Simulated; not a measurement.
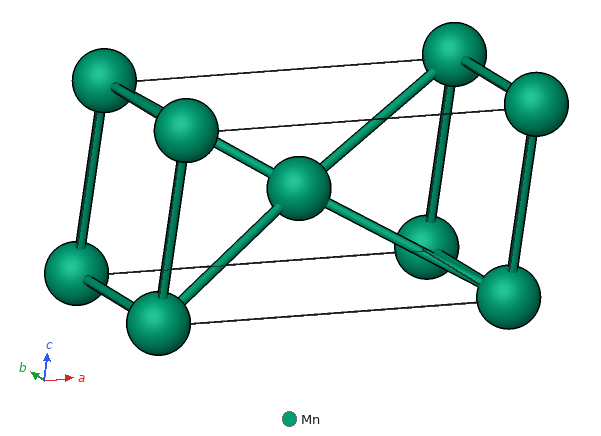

View slightly off an axis, drawn as a ball-and-stick model. The simulation cell is outlined; an atom on or near a face, edge or corner is repeated at each equivalent position.

```
CELL_PARAMETERS angstrom
-0.01071 3.08723 3.13004
1.57714 -1.57871 1.59476
1.53163 1.55060 -1.57736
ATOMIC_POSITIONS crystal
Mn 0.00996 0.00615 0.01304
Mn 0.49052 0.51490 0.51587
```

Method used: DFT, PAW plane waves, r2SCAN. It ran with wavefunction cutoff 500 eV, a 4×7×7 sampling of the Brillouin zone, Gaussian smearing of 0.01 eV, collinear spins.

Question: Predict the magnetic state of this cell.

Answer: In the lowest state found: antiferromagnetic (within this cell). Site moments: 1 Mn +3.8 μB and 1 Mn −3.8 μB. The net spin moment of the whole cell is 0.0 μB.

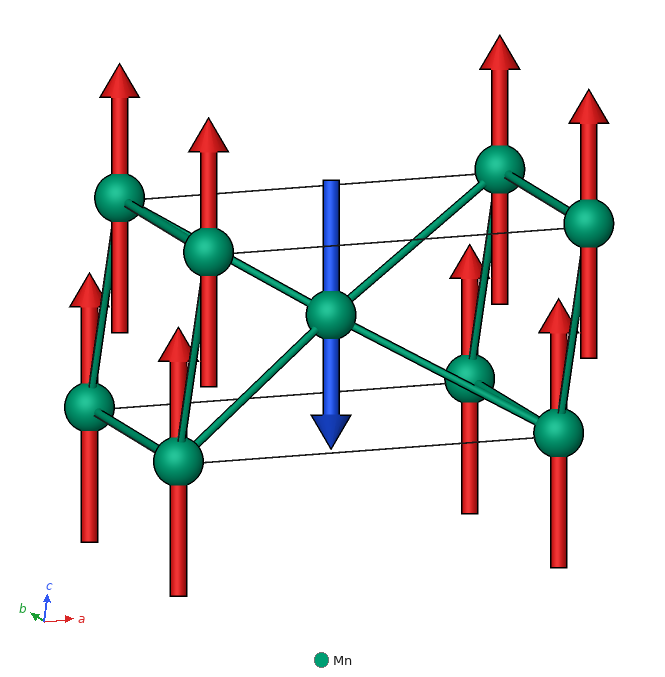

Arrows are the site magnetic moments above 0.25 μB; longer means larger, and red and blue are up and down (without spin-orbit coupling the axis itself is arbitrary).

Note that this is a known structure type with the cell strained and the atoms shaken on purpose, and that it hasn't been relaxed. It went into a calculation with the program.

The run behind this (2 atoms in its input) took 56 s of wall time on one thread (processor not recorded). The program was a development build.
